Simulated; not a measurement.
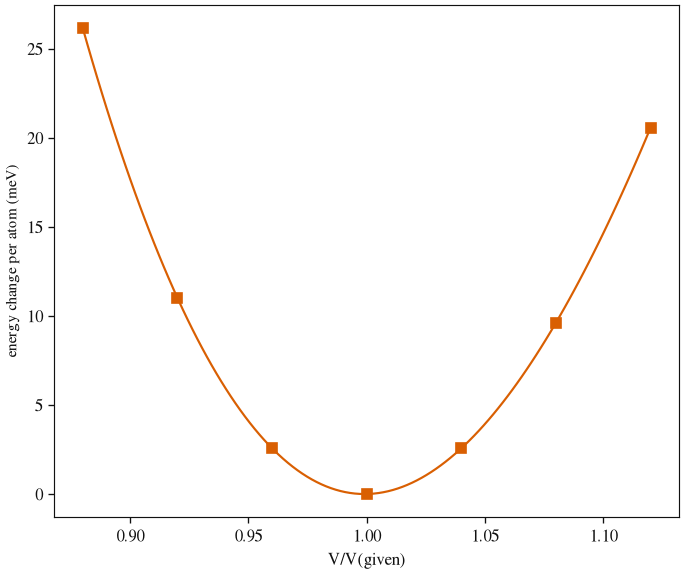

The figure shows the energy change per atom against V/V(given).

How it was computed, with an electronic-structure code: plane-wave DFT, scalar-relativistic PAW made under PBE with cores redone for the functional, no dispersion; the given relaxed cell is scaled uniformly, energy at zero smearing counts from the unscaled cell, pressure at the given Fermi-Dirac smearing is positive in compression. Level: r2SCAN, no spin polarisation.

> For which of these solids was it computed?
A. Al, Pm-3m (No. 221), 19.8 Å³/atom
B. Cs, Fm-3m (No. 225), 123.6 Å³/atom
C. Ba, P6_3/mmc (No. 194), 66.9 Å³/atom

C, Ba: energy change per atom from 0.00 meV to 26.16 meV, V0 66.83 Å³/atom, B0 7.7 GPa. The others give: Al, energy change per atom from 0.00 meV to 68.30 meV, V0 19.82 Å³/atom, B0 60.5 GPa; Cs, energy change per atom from 0.00 meV to 14.30 meV, V0 124.9 Å³/atom, B0 1.82 GPa.

Time and hardware: 21 timed runs behind this (r2SCAN equation of state) took 2.4 to 51 s of wall time each (median 13 s), on one thread of Intel Xeon Platinum 8259CL (Skylake/Cascade Lake). The hosts were shared with other jobs. The program was a development build.
